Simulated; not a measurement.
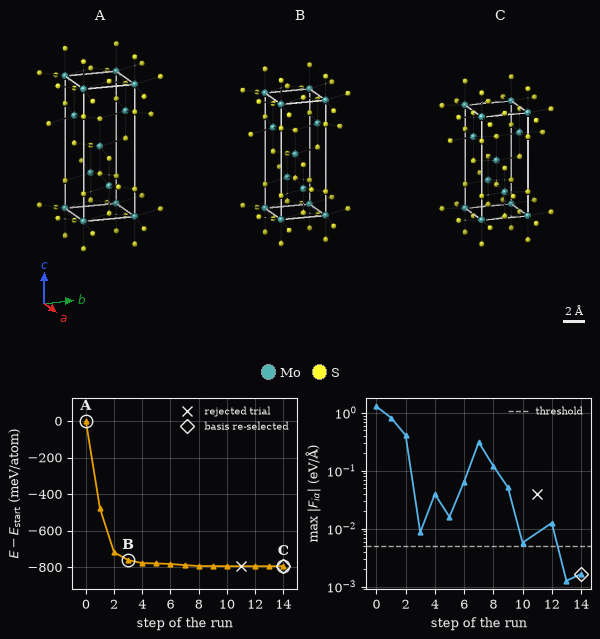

Frames of a relaxation of a crystal of MoS$_{2}$ (built on the anatase type), marked on the history of the run. The picture is a ball-and-stick view of the conventional cell (2 times the calculation's cell), seen slightly off an axis. Lengths and directions refer to the drawn axes.

Computed with DFT, PBE, plane waves, PAW. Set-up: plane-wave cutoff 420 eV; k-point mesh 6 × 6 × 6; occupations fermi dirac; smearing width 0.02 eV; no spin polarisation; cell and atoms relaxed; force threshold 0.005 eV/Å.

**Describe the path.**

The energy falls by 794 meV per atom in 12 accepted moves (14 points after the start). Largest force component: 1.3 eV/Å at the start, 0.0016 eV/Å at the end. The pressure goes from −17.67 to −0.01 GPa. The line search rejected the trial step at point 11 of the run, counted from 0. At 1 point the geometry stayed and the basis and grid were re-selected for the new cell (energy shift of 0.5 meV per atom at most each time). The largest moves relative to the cell, 0.26 Å, are those of S atoms. Mo stays in place. The drawn cell changes as follows: a = b 5.298 → 4.775 Å (−9.9 %), c 13.298 → 10.367 Å (−22.0 %); the volume changes by −36.7 %. Some distances before and after: Mo–S 2.766 → 2.418 Å, Mo–S 2.707 → 2.394 Å. Among the angles between lasting bonds that change: Mo–S–Mo 156.2° → 171.7°, S–Mo–S 156.2° → 171.7°, S–Mo–S 101.9° → 94.2°. The space group stays I4_1/amd (No. 141). Energy changes below include the shifts from bases selected anew. From step 0 to 3: volume −34.3 %, energy −761 meV per atom. From step 3 to 14: S atoms move most (0.26 Å), volume −3.7 %, energy −33.2 meV per atom.

```csv
step,"E − E(0), meV/atom","largest force component, eV/Å","pressure, GPa","volume, Å³/atom",note
0,0.00,1.2910,-17.67,31.102,
1,-478.34,0.8247,-14.44,27.084,
2,-718.17,0.4116,-5.56,23.641,
3,-760.82,0.0087,5.07,20.443,
4,-777.72,0.0396,-1.02,21.650,
5,-779.25,0.0160,-0.19,21.390,
6,-782.26,0.0649,0.42,21.027,
7,-788.21,0.3112,0.32,20.349,
8,-793.49,0.1213,0.01,19.942,
9,-793.65,0.0516,0.09,19.848,
10,-794.44,0.0057,0.24,19.674,
11,-794.28,0.0394,-0.66,19.802,rejected
12,-794.50,0.0126,0.02,19.715,
13,-794.51,0.0013,0.00,19.695,
14,-793.97,0.0016,-0.01,19.695,"same geometry, new basis"
```

Run time: the PBE relaxation behind this (6 atoms in its input) needed 46 s of wall time on 2 threads of AMD EPYC 7R13 (Zen 3), with a peak memory of 0.66 GiB. The command was `dft run input.yaml --threads 2 --pin off --max-ram 29491MiB --backend cpu --events-out ev --progress --plain --runs-dir out`. The host was shared with other jobs. The program was a development build.
